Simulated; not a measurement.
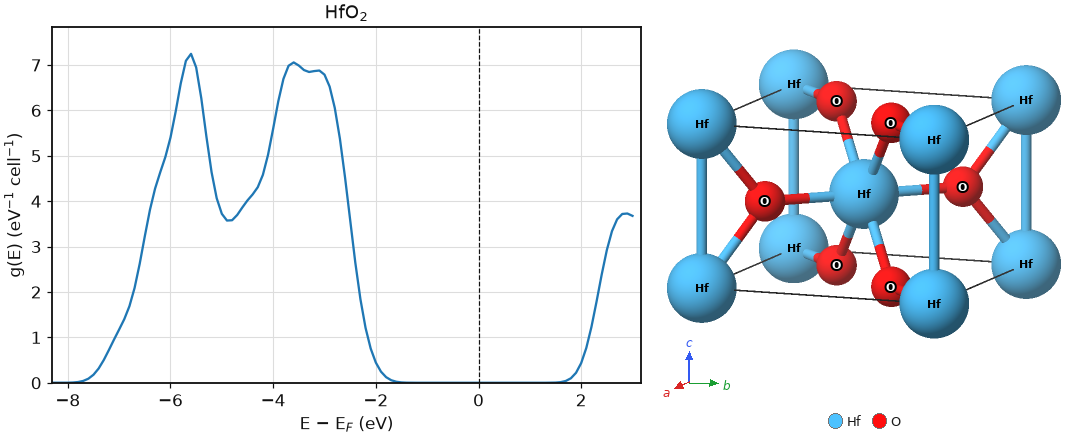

Density of states, beside the structure. Energies are counted from the Fermi level. The DOS curve is built from the levels of the k mesh with Gaussians 0.55 eV wide, which also blur the band edges; ripples of that width can come from the mesh.

Calculation on rutile-type HfO₂, space group P4_2/mnm (No. 136), 6 atoms in the cell, relaxed with r2SCAN; a = 4.838 Å, c = 3.220 Å (tetragonal axes).

Computed with an electronic-structure code: PBE, built-in PAW set, no spin polarisation, no spin-orbit coupling, 6×6×8 k mesh, 420 eV cutoff.

### Metal or insulator, going by the density of states?

There is a gap; over the k points computed it is 3.98 eV (direct to within 0.02 eV).

Spin-orbit coupling is left out, which matters for Hf. LDA, GGA and most meta-GGA functionals understate gaps. The cell is at 5 GPa in this functional. The usual form of HfO2 is monoclinic.

Timing: the PBE band structure behind this (6 atoms in its input) needed 7.6 s of wall time on 2 threads of AMD EPYC 7R13 (Zen 3), with a peak memory of 0.5 GiB. The host was shared with other jobs. The program was a development build.
